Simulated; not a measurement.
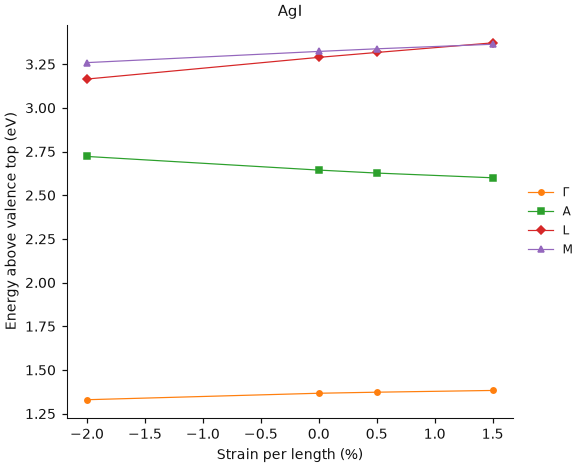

Lowest conduction level at each named k point, counted from the valence-band top at Γ. The names follow the standardised cell of this lattice; in reduced coordinates of the cell that was run, A is (0, 0, 0.5), L is (0.5, 0, 0.5) and M is (0.5, 0, 0).

System: wurtzite AgI, space group P6_3mc (No. 186), 4 atoms in the cell, relaxed with r2SCAN; unstrained, a = 4.651 Å, c = 7.599 Å (hexagonal axes). The cell is strained biaxially in the xy plane; the length along z and the atoms are relaxed again with r2SCAN. Points keep the names and reduced coordinates of the unstrained primitive cell. Computed with an electronic-structure code: PBE, built-in PAW set, no spin polarisation, no spin-orbit coupling, 6×6×4 k mesh, 420 eV cutoff, Fermi-Dirac smearing of 0.02 eV.

Q: How does each level move from −2 % to +1.5 %?

A: Γ rises by 0.05 eV, A falls by 0.12 eV, L rises by 0.21 eV and M rises by 0.10 eV.

Q: How fast do the levels move with strain?

A: Straight lines through the points have slopes of +16 at Γ, −35 at A, +59 at L and +30 at M (meV for each 1 % of strain).

Q: Which of these conduction levels is lowest, and does that change?

A: The lowest is the one at Γ, over the whole range, so among these points the gap stays direct.

The values:
```
strain  Γ (eV)  A (eV)  L (eV)  M (eV)
  −2 %    1.33    2.72    3.17    3.26
   0 %    1.37    2.64    3.29    3.32
+0.5 %    1.37    2.63    3.32    3.34
+1.5 %    1.38    2.60    3.37    3.36
```

Spin-orbit coupling is left out, which matters for I. LDA, GGA and most meta-GGA functionals understate gaps.

Time and hardware: 4 timed runs behind this (PBE single point; inputs of 4 atoms) took 6.5 to 16 s of wall time each, on 2 to 4 threads of Intel Xeon at 2.5 GHz (Skylake/Cascade Lake), where recorded. Launch command of the longest: `dft run input.yaml --threads 2 --pin off --max-ram 2211MiB --backend cpu --events-out ev --progress --plain --runs-dir out`. Some hosts were shared with other jobs. The program was a development build.
